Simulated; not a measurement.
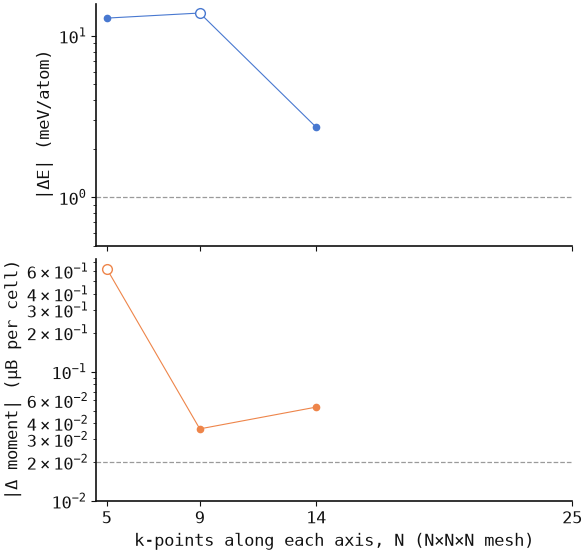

Convergence test: the k-point mesh is varied and all else is held.
- system: Fe (Pm-3m, 1 atom in the cell)
- method: DFT, PBE, PAW with the program's default frozen-core files, scalar-relativistic; cutoff 420 eV, Fermi–Dirac smearing of 0.03 eV, collinear spins
ΔE is the free energy less its value at the densest setting, 25×25×25.
Dashed lines or grey bands mark the tolerance: 1 meV/atom and 0.02 μB per cell.
On logarithmic panels, open markers lie below the reference value and filled ones above.

### What is enough for the free energy to 1 meV/atom?

The free energy at the last setting but one, 14×14×14, is still more than 1 meV/atom from the densest setting's value, so the scan doesn't show it converged. It is off by 13 meV/atom at 5×5×5, 14 meV/atom at 9×9×9 and 2.7 meV/atom at 14×14×14.

### And the absolute moment ∫|m|, to 0.02 μB per cell?

The absolute moment ∫|m| at the last setting but one, 14×14×14, is still more than 0.02 μB per cell from the densest setting's value, so the scan doesn't show it converged. It is off by 0.63 μB per cell at 5×5×5, 0.036 μB per cell at 9×9×9 and 0.053 μB per cell at 14×14×14.

Time and hardware: 4 timed runs behind this needed 1.5 to 7 s of wall time each, on one thread (processor not recorded). The program was a development build.
